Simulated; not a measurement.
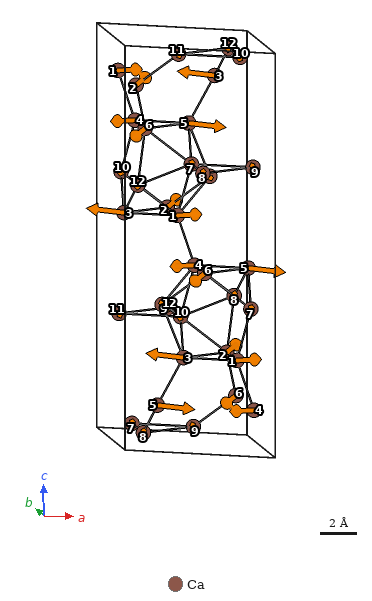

This is a relaxation of solid Ca (built on the alpha-boron_166 type) (coarse preliminary run). The starting structure is drawn; orange arrows show the displacements (the part carried along by the change of the cell is left out), magnified 2 times.

The picture is a ball-and-stick view of the conventional cell (3 times the calculation's cell), seen slightly off an axis. Lengths and directions refer to the drawn axes.

Case: alpha-boron type (R-3m, No. 166).

All numbers below come from DFT PBEsol, scalar-relativistic, plane waves, PAW.

The input:
```yaml
crystal:
  lattice:
    - [4.5426968138, 2.6227272283, 7.7471249673]
    - [-4.5426968138, 2.6227272283, 7.7471249673]
    - [0.0, -5.2454544565, 7.7471249673]
  atoms:
    - { symbol: Ca, position: [0.01019, 0.65361, 0.01019] }
    - { symbol: Ca, position: [0.01019, 0.01019, 0.65361] }
    - { symbol: Ca, position: [0.65361, 0.01019, 0.01019] }
    - { symbol: Ca, position: [0.98981, 0.34639, 0.98981] }
    - { symbol: Ca, position: [0.34639, 0.98981, 0.98981] }
    - { symbol: Ca, position: [0.98981, 0.98981, 0.34639] }
    - { symbol: Ca, position: [0.22118, 0.6306, 0.22118] }
    - { symbol: Ca, position: [0.22118, 0.22118, 0.6306] }
    - { symbol: Ca, position: [0.6306, 0.22118, 0.22118] }
    - { symbol: Ca, position: [0.77882, 0.3694, 0.77882] }
    - { symbol: Ca, position: [0.3694, 0.77882, 0.77882] }
    - { symbol: Ca, position: [0.77882, 0.77882, 0.3694] }
basis:
  ecutwfc: 420
kpoints:
  mp_grid: { grid: [3, 3, 3] }
hamiltonian:
  xc: pbesol
scf:
  occupations: { method: gaussian, width: 0.1 }
  lower_state_search: "off"
output:
  forces: true
  stress: true
  eigenvalues: true
relax:
  adjacent_minimum: "off"
  f_tol: 0.04
  max_steps: 70
  cell: { stress_tol: 0.4 }
```

### What did the optimiser do to the structure, and how much energy did it gain?

After 9 accepted moves (10 points after the start) the energy has fallen by 428 meV per atom. The largest force component goes from 1.3 to 0.018 eV/Å. Pressure: 4.87 GPa at the start and 0.05 GPa at the end. The SCF was repeated once at an unchanged geometry on a basis and grid sized afresh for the cell, which shifted the energy by 3.4 meV per atom at most. The largest moves relative to the cell, 1.12 Å, are those of Ca1, Ca2, Ca3, Ca4, Ca5 and Ca6. Ca6 goes roughly along [−1 −2 0]. Cell: a = b 9.085 → 8.957 Å (−1.4 %), c 23.241 → 28.238 Å (+21.5 %). Volume +18.1 %. Among the contacts that change: Ca1–Ca2 5.846 → 3.845 Å, Ca1–Ca2 (another image) 3.240 → 5.112 Å, Ca1–Ca4 3.087 → 3.666 Å, Ca1–Ca7 3.326 → 3.750 Å. Near contacts open: Ca1–Ca2 (3.24 → 5.11 Å), Ca1–Ca3 (3.24 → 5.11 Å), Ca2–Ca3 (3.24 → 5.11 Å), Ca4–Ca5 (3.24 → 5.11 Å). Bond angles that change, for instance: Ca3–Ca5–Ca11 129.2° → 170.9°, Ca7–Ca5–Ca8 107.0° → 94.3°, Ca3–Ca5–Ca7 124.0° → 118.5°. The space group stays R-3m (No. 166). The run took about 3 core-minutes on a shared host.
